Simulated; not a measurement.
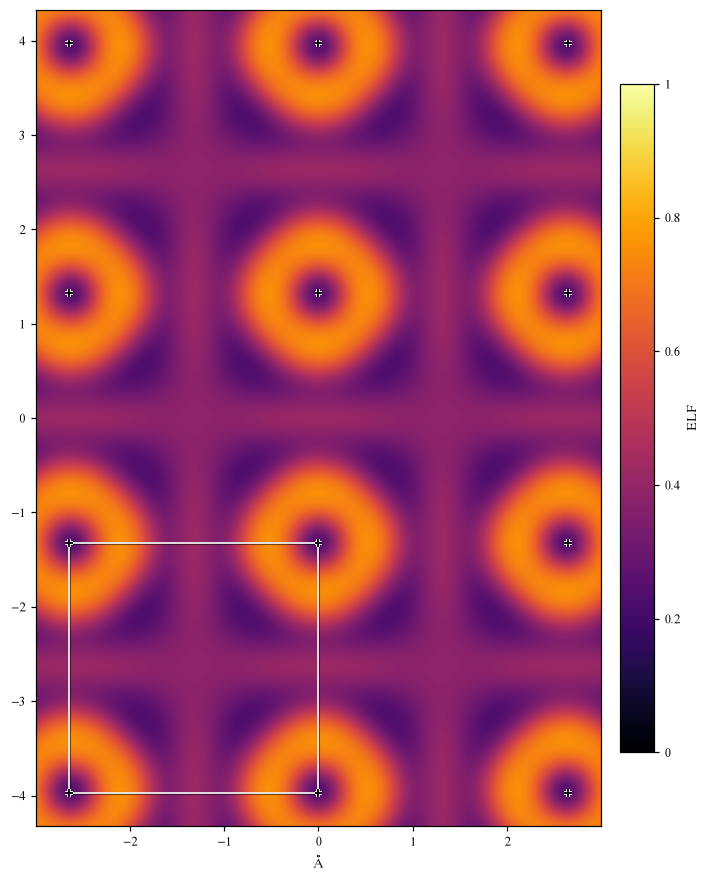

The electron localisation function on a plane through atoms (crosses mark nuclei in the plane).

These are results of an electronic-structure code, DFT, PBE, plane waves (420 eV) with PAW, scalar-relativistic, not measurements.

Candidates:
A. Sc, a = 3.38 Å, b = 3.38 Å, c = 10.79 Å, α = 90.00°, β = 90.00°, γ = 120.00°. Space group P6₃/mmc; set up as Sc, dhcp; a generated structure, not necessarily the stable one; changed on purpose from its base cell (volume × 1.08); computed pressure about −4 GPa in this cell.
B. C, a = 2.51 Å, b = 2.51 Å, c = 4.18 Å, α = 90.00°, β = 90.00°, γ = 120.00°. Space group P6₃/mmc; set up as C, lonsdaleite; a base cell at its own volume.
C. Re, a = 2.65 Å, b = 2.65 Å, c = 2.65 Å, α = 90.00°, β = 90.00°, γ = 90.00°. Space group Pm-3m; set up as Re, simple cubic; a generated structure, not necessarily the stable one; changed on purpose from its base cell (volume × 1.08); computed pressure about −17 GPa in this cell; computed without spin polarisation.

Which candidate gave the map?

Candidate C: Re on the (010) plane of the conventional cell, which holds Re. Re–Re (2.65 Å): the ELF is about 0.40 at the midpoint.

Run times: 3 timed runs behind this (PBE equation of state) took 2.4 to 17 s of wall time each, on one thread of Intel Xeon Platinum 8259CL (Skylake/Cascade Lake). Launch command: `dft run input.yaml --threads 1 --pin off --max-ram 3584MiB --backend cpu --events-out ev --progress --plain --runs-dir out`. The hosts were shared, so the times are rough. The program was a development build.
